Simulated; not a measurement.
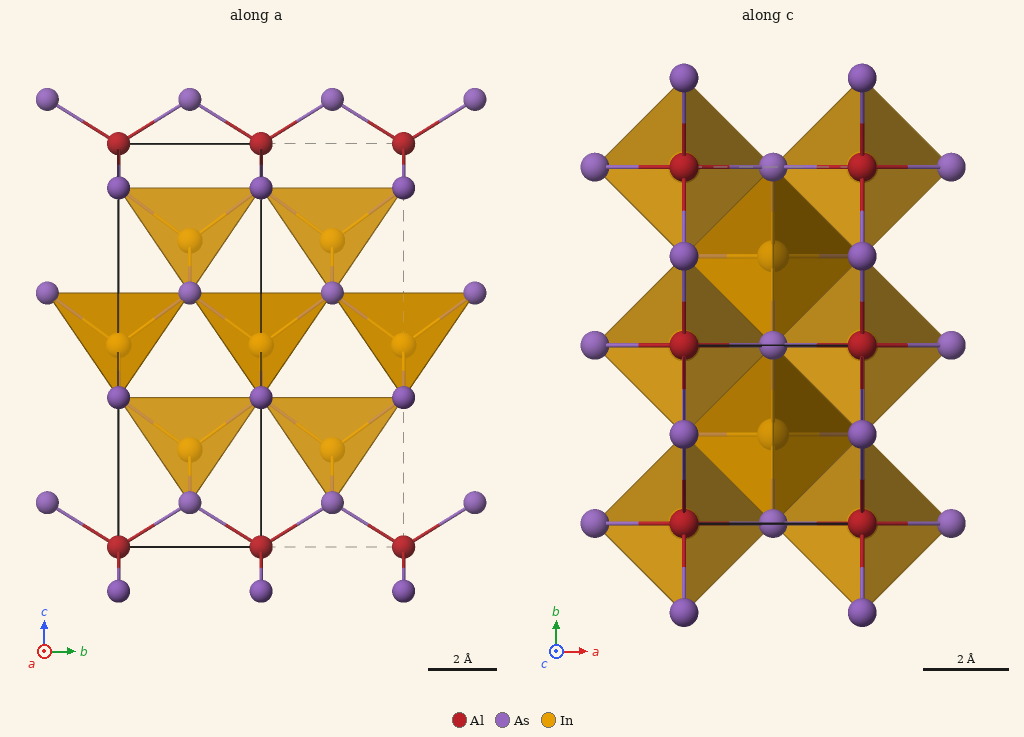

We look at a polyhedral model of the crystal along the a axis and along the c axis. The solid frame is a single conventional unit cell within a 1×2×1 block. A few atoms beyond the faces are included.

AlIn₃As₄, space group P-4m2 (No. 115), a = 4.24 Å, b = 4.24 Å, c = 12.00 Å, α = 90.00°, β = 90.00°, γ = 90.00°.

Method used: DFT, PBE, plane waves, PAW. It ran with wavefunction cutoff 420 eV, 6×6×2 k-mesh, Fermi-Dirac smearing of 0.02 eV, no spin polarisation.

> Does the calculation give a band gap?

A semiconductor at this level, with a gap of 0.13 eV, direct.

> What pressure does the calculation give for this cell?

The computed pressure is 2.0 GPa (compressed: it would expand).

The structure was taken from a structure type filled with these elements by a generator (whether the compound takes this form wasn't checked). Earlier steps of the study, as a rule a relaxation of our own, may have changed the cell and positions, so they can lie some per cent off the listed ones. The program was used for an electronic-structure calculation on it.

Run time: the PBE band structure behind this (8 atoms in its input) took 21 s (wall time) on 4 threads of Arm Neoverse V2, with a peak memory of 0.96 GiB. Command: `dft run input.yaml --threads 4 --pin off --max-ram 6451MiB --backend cpu --events-out ev --progress --plain --runs-dir out`. The host was shared, and the program was a development build.
